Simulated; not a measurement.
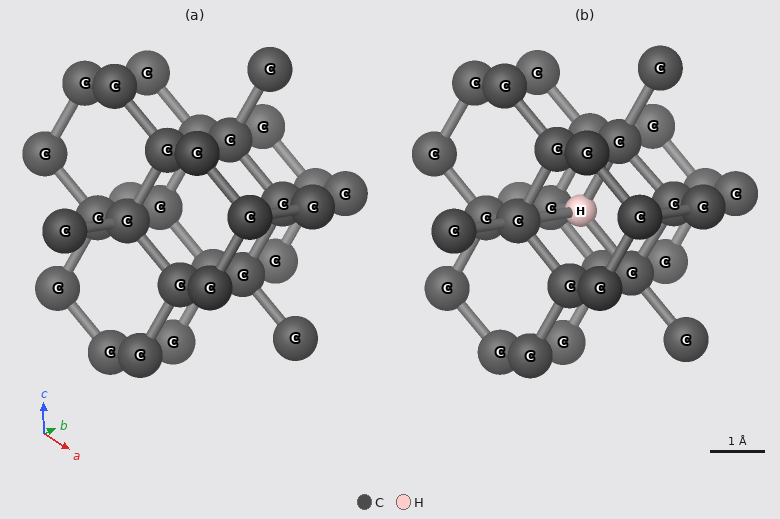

Left: perfect C. Right: the same region with one point defect, after relaxing the atoms in a supercell of 128 sites. A ball-and-stick model of the atoms within 3.8 Å of one point, seen slightly off an axis.

Level of theory: DFT, PBEsol, PAW, plane waves. (plane-wave cutoff 420 eV; k-point mesh 1 × 1 × 1; mesh shifted by (0.25, 0.25, 0.25); no spin polarisation) Fermi-Dirac smearing of 0.01 eV. A uniform background neutralises the charged cell. The axes drawn are those of the host's conventional cell.

### What kind of defect was made?

An extra hydrogen atom is put between the host's atoms (an interstitial).

The charge state of the cell is −1.

### How does the lattice respond?

The H atom starts at a place that has, in the undisturbed host, about 10 C at 1.54 to 1.78 Å around it and ends with 4 C at 1.49 to 1.54 Å. Of the host's atoms, a carbon atom moves furthest from its site, by 0.04 Å. The H atom itself moves about 0.07 Å from where it was put, the exact value depending on how a shift of the host is counted.

Limits of the set-up: the cell is charged, on a uniform background, and energies carry no finite-size correction.

Timing: the PBEsol relaxation behind this (129 atoms in its input) took 2.1 min of wall time on 7 threads of Arm Neoverse V2. The command was `dft run in.yaml --threads 7 --pin off --max-ram 13300MiB --runs-dir r --events-out ev --progress --plain`. The machine was shared, and the program was a development build.
